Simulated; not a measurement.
Molecular dynamics of SnGe (part 3 of 3)

The same run, continued: SnGe (16 atoms in the cell); DFT, r2SCAN, plane waves, PAW; cutoff 500 eV, 2×2×2 k-mesh, Fermi–Dirac smearing of 0.112 eV. The structure was built on a prototype by a generator. The run did not end well. The geometry comes from this level: r2SCAN. It belongs to a series of runs on one base structure; here: npt_langevin at 1300 K.

Geometry of the input (Å; fractional positions):
```
0.0000  6.1312  6.1312
6.1312  0.0000  6.1312
6.1312  6.1312  0.0000
Sn 0.0000  0.0000  0.0000
Ge 0.1250  0.1250  0.1250
Sn 0.0000  -0.0000  0.5000
Ge 0.1250  0.1250  0.6250
Sn 0.0000  0.5000  -0.0000
Ge 0.1250  0.6250  0.1250
Sn 0.0000  0.5000  0.5000
Ge 0.1250  0.6250  0.6250
Sn 0.5000  0.0000  -0.0000
Ge 0.6250  0.1250  0.1250
Sn 0.5000  -0.0000  0.5000
Ge 0.6250  0.1250  0.6250
Sn 0.5000  0.5000  -0.0000
Ge 0.6250  0.6250  0.1250
Sn 0.5000  0.5000  0.5000
Ge 0.6250  0.6250  0.6250
```

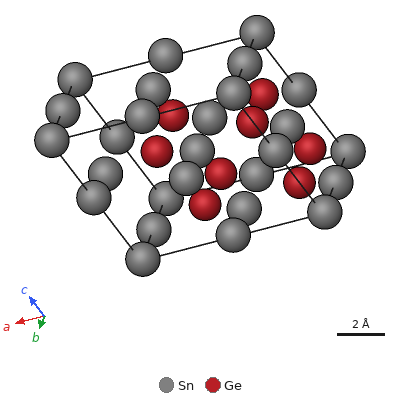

**Figure 1.** The geometry at step 12 of the log (spheres-only view of the cell of the calculation, seen at an oblique angle).

Trajectory as extended XYZ, continued
```
16
Lattice="0.0000 6.1287 6.1287 6.1287 0.0000 6.1287 6.1287 6.1287 0.0000" Properties=species:S:1:pos:R:3:forces:R:3 step=6 time_fs=18.0 energy=-82729.68780 temperature=1004.9 pressure_GPa=1.55
Sn    0.0345   -0.0252   -0.0324   -0.0230  -0.2231   0.6907
Ge    1.6324    1.5635    1.4815   -0.6334  -0.1537  -0.0957
Sn    3.0472    3.1242   -0.0814    0.6473  -0.3913   0.4181
Ge    4.5179    4.5813    1.6153    0.5529   0.1257  -0.9862
Sn    3.0572   -0.0128    3.0258    0.2846   0.2554   0.3420
Ge    4.6593    1.4837    4.6055   -1.0059   0.1023   0.2766
Sn    6.0525    3.0551    3.0965    0.1847   0.5303   0.3459
Ge    7.6870    4.6022    4.5965   -0.7467   0.4093  -0.2756
Sn   -0.0209    3.0674    2.9734    0.6134  -0.5724   0.6709
Ge    1.5565    4.5736    4.5615   -0.5333   0.1583  -0.3346
Sn    3.0697    6.1471    3.0666    0.0959   0.0773   0.6515
Ge    4.6287    7.6616    4.6129    0.2197  -0.0348   0.0602
Sn    2.9336    3.0464    6.0900    1.3264  -0.2097   0.6884
Ge    4.6921    4.6562    7.7209   -1.3495  -0.5874  -0.7354
Sn    6.1612    6.1188    6.2351    0.4428   0.6532  -0.6285
Ge    7.6581    7.7161    7.8434   -0.0760  -0.1396  -1.0883
16
Lattice="0.0000 6.1290 6.1290 6.1290 0.0000 6.1290 6.1290 6.1290 0.0000" Properties=species:S:1:pos:R:3:forces:R:3 step=7 time_fs=21.0 energy=-82729.53760 temperature=734.7 pressure_GPa=1.50
Sn    0.0395   -0.0308   -0.0368    0.0074  -0.2129   0.7581
Ge    1.6466    1.5641    1.4778   -0.6956  -0.1298  -0.1581
Sn    3.0466    3.1368   -0.0949    0.7302  -0.5064   0.5512
Ge    4.5119    4.5822    1.6241    0.5900   0.1032  -1.1303
Sn    3.0581   -0.0161    3.0210    0.3241   0.2965   0.4066
Ge    4.6697    1.4818    4.6080   -1.1607   0.0489   0.3175
Sn    6.0368    3.0575    3.1045    0.3088   0.5602   0.3219
Ge    7.6906    4.6025    4.5962   -0.8745   0.4969  -0.3335
Sn   -0.0203    3.0660    2.9639    0.6386  -0.6409   0.7069
Ge    1.5586    4.5705    4.5514   -0.5921   0.1693  -0.3316
Sn    3.0732    6.1433    3.0676    0.1169   0.1550   0.7429
Ge    4.6315    7.6650    4.6165    0.2630  -0.0799   0.0638
Sn    2.9162    3.0416    6.0819    1.4350  -0.2587   0.7885
Ge    4.7022    4.6648    7.7267   -1.4806  -0.6970  -0.7489
Sn    6.1669    6.1138    6.2526    0.5158   0.7965  -0.7490
Ge    7.6611    7.7202    7.8700   -0.1264  -0.1011  -1.2061
16
Lattice="0.0000 6.1295 6.1295 6.1295 0.0000 6.1295 6.1295 6.1295 0.0000" Properties=species:S:1:pos:R:3:forces:R:3 step=8 time_fs=24.0 energy=-82729.40527 temperature=620.7 pressure_GPa=1.52
Sn    0.0466   -0.0330   -0.0418    0.0138  -0.2229   0.8106
Ge    1.6554    1.5630    1.4750   -0.7163  -0.0833  -0.2072
Sn    3.0465    3.1487   -0.1036    0.7831  -0.6190   0.6513
Ge    4.5084    4.5844    1.6279    0.6309   0.0864  -1.2203
Sn    3.0597   -0.0169    3.0176    0.3395   0.3024   0.4606
Ge    4.6776    1.4792    4.6108   -1.2893   0.0138   0.3565
Sn    6.0216    3.0595    3.1132    0.4214   0.5955   0.2815
Ge    7.6926    4.6028    4.5975   -0.9725   0.5749  -0.3919
Sn   -0.0200    3.0655    2.9564    0.6443  -0.7067   0.7377
Ge    1.5587    4.5677    4.5425   -0.6134   0.1598  -0.3111
Sn    3.0782    6.1383    3.0714    0.1203   0.2240   0.7914
Ge    4.6319    7.6679    4.6202    0.3134  -0.1081   0.0775
Sn    2.9008    3.0353    6.0773    1.5015  -0.2887   0.8542
Ge    4.7098    4.6712    7.7310   -1.6016  -0.7906  -0.7351
Sn    6.1703    6.1083    6.2688    0.5955   0.9384  -0.8602
Ge    7.6636    7.7228    7.8957   -0.1705  -0.0761  -1.2955
16
Lattice="0.0000 6.1312 6.1312 6.1312 0.0000 6.1312 6.1312 6.1312 0.0000" Properties=species:S:1:pos:R:3:forces:R:3 step=9 time_fs=27.0 energy=-82729.29573 temperature=633.0 pressure_GPa=1.56
Sn    0.0560   -0.0331   -0.0468    0.0070  -0.2494   0.8423
Ge    1.6603    1.5641    1.4720   -0.6919  -0.0584  -0.2299
Sn    3.0477    3.1623   -0.1088    0.8236  -0.7346   0.7153
Ge    4.5079    4.5876    1.6300    0.6619   0.0984  -1.2641
Sn    3.0630   -0.0181    3.0155    0.3258   0.3142   0.5012
Ge    4.6852    1.4773    4.6160   -1.4038  -0.0244   0.3923
Sn    6.0084    3.0622    3.1240    0.5239   0.6226   0.2255
Ge    7.6935    4.6041    4.6014   -1.0338   0.6503  -0.4518
Sn   -0.0206    3.0650    2.9510    0.6327  -0.7544   0.7434
Ge    1.5576    4.5633    4.5327   -0.6060   0.1443  -0.2458
Sn    3.0839    6.1356    3.0800    0.1213   0.2572   0.7826
Ge    4.6332    7.6711    4.6232    0.3451  -0.1026   0.1187
Sn    2.8869    3.0278    6.0788    1.5391  -0.2892   0.8721
Ge    4.7180    4.6778    7.7345   -1.7180  -0.8865  -0.6892
Sn    6.1725    6.1059    6.2844    0.6858   1.0650  -0.9646
Ge    7.6662    7.7249    7.9216   -0.2128  -0.0525  -1.3480
16
Lattice="0.0000 6.1341 6.1341 6.1341 0.0000 6.1341 6.1341 6.1341 0.0000" Properties=species:S:1:pos:R:3:forces:R:3 step=10 time_fs=30.0 energy=-82729.20456 temperature=717.0 pressure_GPa=1.58
Sn    0.0667   -0.0327   -0.0534    0.0124  -0.3044   0.8690
Ge    1.6636    1.5638    1.4682   -0.6469  -0.0207  -0.2469
Sn    3.0495    3.1778   -0.1134    0.8864  -0.8803   0.7779
Ge    4.5100    4.5940    1.6292    0.6797   0.1141  -1.2560
Sn    3.0658   -0.0212    3.0135    0.3187   0.3409   0.5392
Ge    4.6940    1.4731    4.6246   -1.5194  -0.0317   0.3912
Sn    5.9982    3.0657    3.1366    0.5821   0.6514   0.1678
Ge    7.6973    4.6056    4.6061   -1.1119   0.7347  -0.5055
Sn   -0.0219    3.0641    2.9463    0.6111  -0.7916   0.7163
Ge    1.5562    4.5554    4.5215   -0.5750   0.1316  -0.1430
Sn    3.0892    6.1355    3.0930    0.1290   0.2537   0.7240
Ge    4.6378    7.6738    4.6239    0.3506  -0.0665   0.1965
Sn    2.8759    3.0202    6.0868    1.5510  -0.2747   0.8483
Ge    4.7249    4.6842    7.7368   -1.8127  -0.9873  -0.6228
Sn    6.1757    6.1066    6.3016    0.7791   1.1660  -1.0782
Ge    7.6678    7.7275    7.9487   -0.2340  -0.0352  -1.3780
16
Lattice="0.0000 6.1373 6.1373 6.1373 0.0000 6.1373 6.1373 6.1373 0.0000" Properties=species:S:1:pos:R:3:forces:R:3 step=11 time_fs=33.0 energy=-82729.12395 temperature=714.9 pressure_GPa=1.53
Sn    0.0785   -0.0323   -0.0588    0.0130  -0.3661   0.8711
Ge    1.6652    1.5650    1.4638   -0.5910   0.0104  -0.2556
Sn    3.0500    3.1935   -0.1192    0.9789  -1.0442   0.8508
Ge    4.5119    4.6015    1.6257    0.7014   0.1241  -1.2195
Sn    3.0677   -0.0244    3.0113    0.3083   0.3822   0.5588
Ge    4.6994    1.4654    4.6338   -1.5934  -0.0073   0.3753
Sn    5.9890    3.0689    3.1490    0.5989   0.6713   0.1257
Ge    7.7055    4.6058    4.6074   -1.2392   0.8345  -0.5472
Sn   -0.0231    3.0634    2.9432    0.5699  -0.7930   0.6497
Ge    1.5559    4.5467    4.5082   -0.5469   0.1273  -0.0143
Sn    3.0945    6.1358    3.1068    0.1573   0.2575   0.6562
Ge    4.6469    7.6788    4.6236    0.3245  -0.0505   0.2880
Sn    2.8662    3.0134    6.0958    1.5456  -0.2665   0.8217
Ge    4.7265    4.6898    7.7375   -1.8577  -1.1002  -0.5554
Sn    6.1799    6.1076    6.3197    0.8712   1.2428  -1.1918
Ge    7.6687    7.7303    7.9769   -0.2409  -0.0225  -1.4136
16
Lattice="0.0000 6.1405 6.1405 6.1405 0.0000 6.1405 6.1405 6.1405 0.0000" Properties=species:S:1:pos:R:3:forces:R:3 step=12 time_fs=36.0 energy=-82729.05657 temperature=654.9 pressure_GPa=1.45
Sn    0.0909   -0.0321   -0.0618    0.0008  -0.4231   0.8347
Ge    1.6643    1.5683    1.4588   -0.5151   0.0252  -0.2372
Sn    3.0526    3.2083   -0.1247    1.0381  -1.1898   0.9026
Ge    4.5117    4.6097    1.6197    0.7470   0.1292  -1.1567
Sn    3.0679   -0.0289    3.0106    0.3011   0.4413   0.5419
Ge    4.7010    1.4570    4.6438   -1.6158   0.0271   0.3427
Sn    5.9811    3.0735    3.1603    0.5784   0.6564   0.0900
Ge    7.7133    4.6045    4.6056   -1.3539   0.9202  -0.5538
Sn   -0.0241    3.0643    2.9435    0.5336  -0.8069   0.5681
Ge    1.5582    4.5369    4.4940   -0.5308   0.1577   0.1253
Sn    3.0999    6.1373    3.1191    0.2134   0.2583   0.6154
Ge    4.6597    7.6845    4.6263    0.2740  -0.0525   0.3554
Sn    2.8575    3.0076    6.1036    1.5415  -0.2734   0.8125
Ge    4.7269    4.6918    7.7387   -1.8961  -1.1715  -0.5066
Sn    6.1840    6.1085    6.3367    0.9630   1.2945  -1.2701
Ge    7.6727    7.7331    8.0055   -0.2790   0.0073  -1.4643
16
Lattice="0.0000 6.1435 6.1435 6.1435 0.0000 6.1435 6.1435 6.1435 0.0000" Properties=species:S:1:pos:R:3:forces:R:3 step=13 time_fs=39.0 energy=-82729.00599 temperature=701.1 pressure_GPa=1.40
Sn    0.1033   -0.0305   -0.0640   -0.0020  -0.4951   0.7814
Ge    1.6627    1.5742    1.4525   -0.4326   0.0079  -0.1854
Sn    3.0545    3.2220   -0.1292    1.0723  -1.3019   0.9133
Ge    4.5102    4.6180    1.6108    0.8023   0.1402  -1.0700
Sn    3.0683   -0.0354    3.0110    0.2782   0.5386   0.5126
Ge    4.7014    1.4495    4.6560   -1.6128   0.0751   0.2770
Sn    5.9750    3.0798    3.1697    0.5359   0.6030   0.0554
Ge    7.7178    4.6046    4.6020   -1.4296   0.9734  -0.5311
Sn   -0.0250    3.0651    2.9461    0.4960  -0.8384   0.4875
Ge    1.5632    4.5227    4.4808   -0.5218   0.2281   0.2677
Sn    3.1062    6.1383    3.1326    0.2689   0.2402   0.5747
Ge    4.6729    7.6876    4.6321    0.2163  -0.0360   0.4021
Sn    2.8518    3.0018    6.1131    1.5377  -0.2852   0.8107
Ge    4.7272    4.6927    7.7430   -1.9095  -1.2190  -0.4883
Sn    6.1873    6.1100    6.3518    1.0399   1.3166  -1.3092
Ge    7.6791    7.7336    8.0320   -0.3392   0.0525  -1.4984
16
Lattice="0.0000 6.1474 6.1474 6.1474 0.0000 6.1474 6.1474 6.1474 0.0000" Properties=species:S:1:pos:R:3:forces:R:3 step=14 time_fs=42.0 energy=-82728.98600 temperature=713.9 pressure_GPa=1.29
Sn    0.1156   -0.0264   -0.0644   -0.0091  -0.5846   0.7054
Ge    1.6588    1.5837    1.4455   -0.3242  -0.0315  -0.1141
Sn    3.0566    3.2353   -0.1341    1.0652  -1.3656   0.8913
Ge    4.5094    4.6264    1.6014    0.8595   0.1534  -0.9808
Sn    3.0699   -0.0400    3.0137    0.2385   0.6463   0.4581
Ge    4.7011    1.4431    4.6687   -1.5787   0.1275   0.2070
Sn    5.9714    3.0877    3.1785    0.4929   0.5205   0.0138
Ge    7.7200    4.6087    4.5968   -1.4536   0.9836  -0.4707
Sn   -0.0248    3.0650    2.9501    0.4245  -0.8433   0.4056
Ge    1.5696    4.5069    4.4699   -0.5060   0.3012   0.4253
Sn    3.1143    6.1374    3.1480    0.3146   0.2287   0.5345
Ge    4.6859    7.6907    4.6416    0.1636  -0.0160   0.4202
Sn    2.8514    2.9944    6.1251    1.5060  -0.2763   0.7999
Ge    4.7253    4.6941    7.7486   -1.8768  -1.2641  -0.4737
Sn    6.1915    6.1132    6.3660    1.0903   1.3116  -1.3097
Ge    7.6886    7.7319    8.0581   -0.4067   0.1085  -1.5122
16
Lattice="0.0000 6.1522 6.1522 6.1522 0.0000 6.1522 6.1522 6.1522 0.0000" Properties=species:S:1:pos:R:3:forces:R:3 step=15 time_fs=45.0 energy=-82729.00434 temperature=729.7 pressure_GPa=1.13
Sn    0.1262   -0.0206   -0.0649   -0.0115  -0.6703   0.6279
Ge    1.6547    1.5940    1.4408   -0.2181  -0.0670  -0.0487
Sn    3.0624    3.2481   -0.1380    0.9746  -1.3832   0.8311
Ge    4.5086    4.6364    1.5905    0.9420   0.1601  -0.8665
Sn    3.0736   -0.0435    3.0189    0.1946   0.7443   0.3787
Ge    4.6981    1.4381    4.6825   -1.5009   0.1871   0.1309
Sn    5.9725    3.0974    3.1884    0.4170   0.4237  -0.0416
Ge    7.7212    4.6167    4.5906   -1.4092   0.9451  -0.3568
Sn   -0.0253    3.0640    2.9586    0.3325  -0.8221   0.2935
Ge    1.5765    4.4916    4.4606   -0.4742   0.3643   0.6009
Sn    3.1228    6.1360    3.1628    0.3484   0.2240   0.4973
Ge    4.6962    7.6948    4.6541    0.1302  -0.0101   0.4193
Sn    2.8553    2.9861    6.1408    1.4482  -0.2295   0.7563
Ge    4.7220    4.6952    7.7524   -1.8019  -1.3092  -0.4416
Sn    6.1985    6.1185    6.3794    1.1070   1.2877  -1.2827
Ge    7.7010    7.7317    8.0821   -0.4786   0.1553  -1.4981
16
Lattice="0.0000 6.1567 6.1567 6.1567 0.0000 6.1567 6.1567 6.1567 0.0000" Properties=species:S:1:pos:R:3:forces:R:3 step=16 time_fs=48.0 energy=-82729.04693 temperature=947.9 pressure_GPa=1.04
Sn    0.1359   -0.0145   -0.0641   -0.0258  -0.7420   0.5290
Ge    1.6524    1.6038    1.4357   -0.1447  -0.0919   0.0356
Sn    3.0685    3.2600   -0.1395    0.8355  -1.3666   0.7139
Ge    4.5084    4.6450    1.5768    1.0211   0.1939  -0.6991
Sn    3.0793   -0.0482    3.0227    0.1318   0.8578   0.3079
Ge    4.6888    1.4344    4.6968   -1.3679   0.2268   0.0612
Sn    5.9755    3.1064    3.1994    0.3189   0.3278  -0.1060
Ge    7.7203    4.6288    4.5824   -1.3173   0.8588  -0.1988
Sn   -0.0282    3.0620    2.9723    0.2569  -0.8009   0.1455
Ge    1.5860    4.4752    4.4510   -0.4581   0.4210   0.7906
Sn    3.1289    6.1346    3.1789    0.4078   0.2078   0.4183
Ge    4.7044    7.6974    4.6677    0.0995  -0.0061   0.4276
Sn    2.8613    2.9772    6.1582    1.3825  -0.1575   0.6964
Ge    4.7165    4.6953    7.7563   -1.6651  -1.3467  -0.4400
Sn    6.2084    6.1260    6.3931    1.0748   1.2280  -1.2350
Ge    7.7146    7.7330    8.1018   -0.5498   0.1899  -1.4473
16
Lattice="0.0000 6.1606 6.1606 6.1606 0.0000 6.1606 6.1606 6.1606 0.0000" Properties=species:S:1:pos:R:3:forces:R:3 step=17 time_fs=51.0 energy=-82729.09610 temperature=1038.3 pressure_GPa=0.90
Sn    0.1462   -0.0113   -0.0591   -0.0868  -0.7867   0.3787
Ge    1.6485    1.6106    1.4305   -0.0633  -0.0792   0.1107
Sn    3.0754    3.2720   -0.1395    0.6703  -1.3512   0.5770
Ge    4.5091    4.6530    1.5623    1.0848   0.2459  -0.4951
Sn    3.0840   -0.0510    3.0250    0.0730   0.9543   0.2501
Ge    4.6730    1.4302    4.7113   -1.1673   0.2434   0.0154
Sn    5.9780    3.1148    3.2114    0.2107   0.2362  -0.1552
Ge    7.7192    4.6439    4.5734   -1.2203   0.7487  -0.0250
Sn   -0.0296    3.0590    2.9864    0.1806  -0.7805   0.0185
Ge    1.5996    4.4596    4.4410   -0.4743   0.4513   0.9783
Sn    3.1333    6.1338    3.1972    0.4983   0.1999   0.3021
Ge    4.7119    7.6991    4.6825    0.0852  -0.0033   0.4399
Sn    2.8685    2.9695    6.1758    1.3091  -0.0867   0.6436
Ge    4.7079    4.6921    7.7619   -1.4822  -1.3427  -0.4793
Sn    6.2216    6.1335    6.4089    0.9910   1.1410  -1.1683
Ge    7.7277    7.7367    8.1213   -0.6088   0.2096  -1.3913
```

Outcome

| quantity | value |
| --- | --- |
| outcome | stopped at the time limit |
| mean temperature over the second half | 761 K |
| trajectory | 17 steps, 51 fs |
| ensemble | npt_langevin |
| temperature in the input | 1300 K |
| time step | 3.0 fs |
| space group of the start (tolerance 0.01 Å) | F-43m (216) |
| wall time | 7.7 min (CPU time 30 min) |
| peak memory | 3.3 GiB |

The run was cut off by its time limit, so the output is incomplete.

Hardware: 4 threads of Arm Neoverse V1. The host was shared with other jobs. The program was a development build.
